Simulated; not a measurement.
System: Rb2HgO2.

```
Rb Hg O
1.0
     4.11741    0.00000    0.00000
     0.00000    4.11741    0.00000
     0.00000    0.00000   14.12475
Rb Hg O
4 2 4
Direct
  0.00000 0.00000 0.33307
  0.50000 0.50000 0.83307
  0.00000 0.00000 0.66693
  0.50000 0.50000 0.16693
  0.00000 0.00000 0.00000
  0.50000 0.50000 0.50000
  0.00000 0.00000 0.13878
  0.50000 0.50000 0.63878
  0.00000 0.00000 0.86122
  0.50000 0.50000 0.36122
```

Space group I4/mmm; built by placing these elements on a known structure type.

Method: DFT, PAW plane waves, PBEsol.

What will maps of the valence pseudo-density and electron localisation function show?

Answer. Hg–O (1.96 Å): ρ is about 1.1 e/Å³ halfway; the ELF peaks at about 0.75 in the valence shell of O, 0.6 Å from its nucleus, and is about 0.25 at the midpoint; no localised pair shows between them.
Rb–O (2.74 Å): ρ is about 0.15 e/Å³ halfway; the ELF is about 0.05 at the midpoint (a largely ionic contact).
Bader's partition of the density gives Rb +0.81, Hg +0.59 and O −1.10 e.

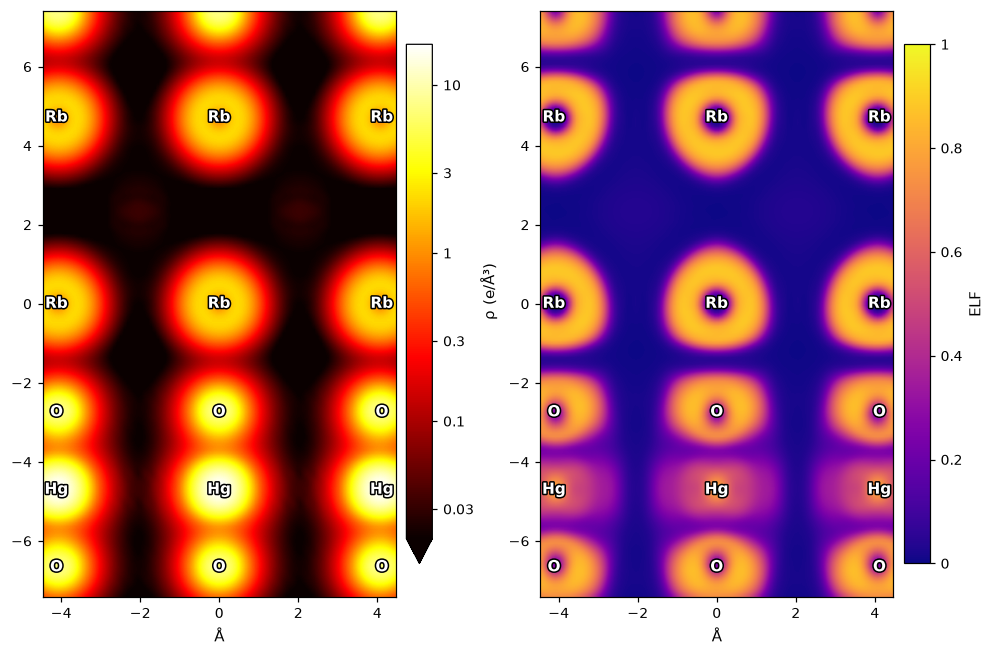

Computed valence pseudo-density and electron localisation function on the (100) plane of the conventional cell, in this order. 

Core electrons are frozen (PAW), and the valence fields are smoothed inside the atomic spheres.

The run behind this (5 atoms in its input) took 32 s on 2 threads of Intel Xeon 6975P-C (Granite Rapids). Launch command: `dft run input.yaml --threads 2 --pin off --max-ram 3584MiB --backend cpu --events-out ev --progress --plain --runs-dir out`. The host was shared, so the time is rough. The program was a development build.
